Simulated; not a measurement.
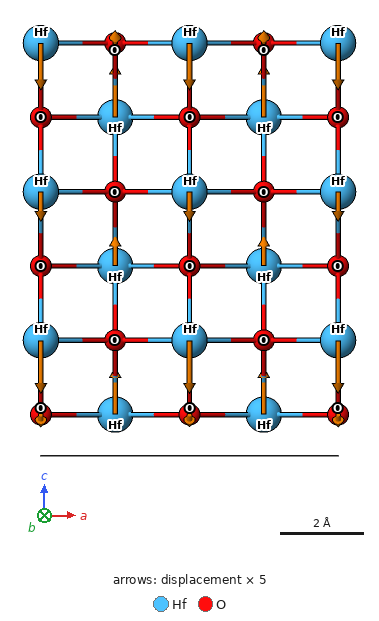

A relaxation of a slab of composition HfO$_{2}$ (cut from the Fm-3m phase). The starting structure is drawn; orange arrows show the displacements, 5 times their true length.

The picture is a ball-and-stick view of the 2 × 1 repeat of the cell, outlined in the plane, without the vacuum (origin shifted), seen along the b axis.

The slab is the (1 1 0) face of HfO2.

Computed with DFT PBE, scalar-relativistic, plane waves, PAW. Settings: plane-wave cutoff 420 eV; k-point mesh 7 × 5 × 1; occupations gaussian; smearing width 0.05 eV; no spin polarisation; dipole correction; atoms relaxed in a fixed cell; force threshold 0.02 eV/Å; at most 60 steps.

> Which element moves most?

Hafnium: up to 0.26 Å, against 0.08 Å for oxygen.

> What did the optimiser do to the structure, and how much energy did it gain?

The energy falls by 1.754 eV per cell of the calculation in 5 geometry steps. The largest force component goes from 4.2 to 0.018 eV/Å. The largest moves relative to the structure's centre, 0.26 Å, are those of Hf atoms. Largest moves by element: Hf 0.26 Å, O 0.08 Å. The cell doesn't change. Among the contacts that change: Hf–Hf 3.605 → 3.385 Å, Hf–O 2.207 → 2.421 Å, Hf–O 2.207 → 2.019 Å, Hf–O 2.207 → 2.358 Å. Bond angles that change, for instance: O–Hf–O 180.0° → 164.6°, O–Hf–O 70.5° → 79.7°, O–Hf–O 109.5° → 117.3°.

The PBE relaxation behind this (18 atoms in its input) took 4.4 min (wall time) on 4 threads of Arm Neoverse V2, with a peak memory of 1.6 GiB. Command: `dft run input.yaml --threads 4 --pin off --max-ram 9216MiB --backend cpu --events-out ev --progress --plain --runs-dir out`. The host was shared, so the time is rough. The program was a development build.
